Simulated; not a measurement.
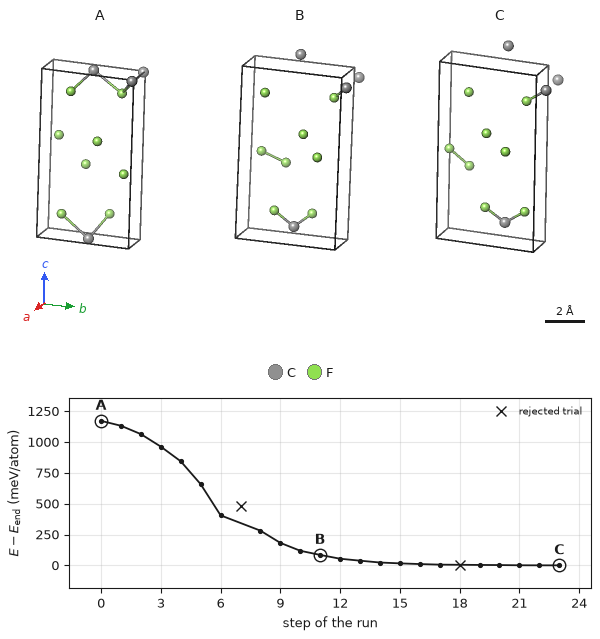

Frames of a relaxation of a crystal of CF$_{4}$ (built on the BaSr4-166 type type), marked on the history of the run. Style: ball-and-stick. Shown: the cell of the calculation, reduced to other axes, slightly off an axis. Lengths and directions refer to the drawn axes.

Case: shaken.

All numbers below come from DFT, PBEsol, plane waves, PAW. Settings: plane-wave cutoff 420 eV; k-point mesh 8 × 8 × 4; occupations fermi dirac; smearing width 0.05 eV; no spin polarisation; cell and atoms relaxed; force threshold 0.01 eV/Å; at most 120 steps.

Question: What happens along the run?

Answer: The run was cut off at its time limit before the relaxation converged, so the last structure is only a point on the way. The energy falls by 1172 meV per atom in 21 accepted moves (23 points after the start). Largest force component: 2 eV/Å at the start, 0.06 eV/Å at the end. The pressure goes from 1.14 to 0.06 GPa. The line search rejected the trial steps at points 7, 18 of the run, counted from 0. The largest moves relative to the cell, 1.61 Å, are those of F atoms. By element the largest moves are F 1.61 Å, C 1.18 Å. The volume changes by +15.2 %, with a 2.741 → 2.872 Å (+4.8 %), b 4.824 → 5.102 Å (+5.8 %), c 8.654 → 9.064 Å (+4.7 %), α 95.2° → 96.8°, β 98.3° → 100.1°, γ 91.4° → 90.8°. Near-neighbour distances that change, for instance: C–F 1.831 → 3.453 Å, C–F 1.924 → 3.388 Å, C–F 2.026 → 3.474 Å, C–F 2.012 → 3.456 Å. New near contacts form: F–F (2.04 → 1.40 Å). The space group stays P1 (No. 1). The run took 25 min on 2 threads of Intel(R) Xeon(R) Processor @ 2.50GHz (Skylake/Cascade Lake), on a shared host, peak memory 0.85 GiB. From step 0 to 11: an F atom moves most (1.08 Å), volume +20.3 %, energy −1087 meV per atom. From step 11 to 23: an F atom moves most (1.28 Å), volume −4.3 %, energy −84.5 meV per atom.

| step | E − E(0), meV/atom | largest force component, eV/Å | pressure, GPa | volume, Å³/atom | note |
| --- | --- | --- | --- | --- | --- |
| 0 | 0.00 | 2.0468 | 1.14 | 11.267 |  |
| 1 | -39.83 | 1.3992 | -0.48 | 11.551 |  |
| 2 | -107.55 | 1.9710 | -1.27 | 11.758 |  |
| 3 | -209.09 | 2.7607 | -1.97 | 11.948 |  |
| 4 | -327.93 | 3.1892 | -2.28 | 12.166 |  |
| 5 | -513.63 | 3.9749 | 1.44 | 12.324 |  |
| 6 | -766.09 | 4.5713 | 6.28 | 12.546 |  |
| 7 | -687.15 | 13.9904 | 15.51 | 13.127 | rejected |
| 8 | -890.31 | 2.4054 | -2.57 | 12.980 |  |
| 9 | -989.40 | 2.0799 | -0.02 | 13.174 |  |
| 10 | -1053.34 | 1.2878 | 0.29 | 13.380 |  |
| 11 | -1087.09 | 2.1535 | 2.06 | 13.556 |  |
| 12 | -1117.91 | 1.4625 | 1.15 | 13.338 |  |
| 13 | -1133.69 | 1.4325 | -1.20 | 13.189 |  |
| 14 | -1148.62 | 0.6617 | -0.53 | 13.173 |  |
| 15 | -1155.46 | 0.2464 | 0.07 | 13.020 |  |
| 16 | -1161.12 | 0.2733 | -0.23 | 13.022 |  |
| 17 | -1165.85 | 0.2185 | -0.20 | 13.008 |  |
| 18 | -1164.80 | 0.8073 | -1.40 | 12.958 | rejected |
| 19 | -1168.27 | 0.1532 | 0.00 | 12.987 |  |
| 20 | -1169.28 | 0.6965 | -0.74 | 13.030 |  |
| 21 | -1171.00 | 0.2080 | -0.08 | 12.965 |  |
| 22 | -1171.46 | 0.0896 | 0.07 | 12.981 |  |
| 23 | -1171.60 | 0.0604 | 0.06 | 12.978 |  |
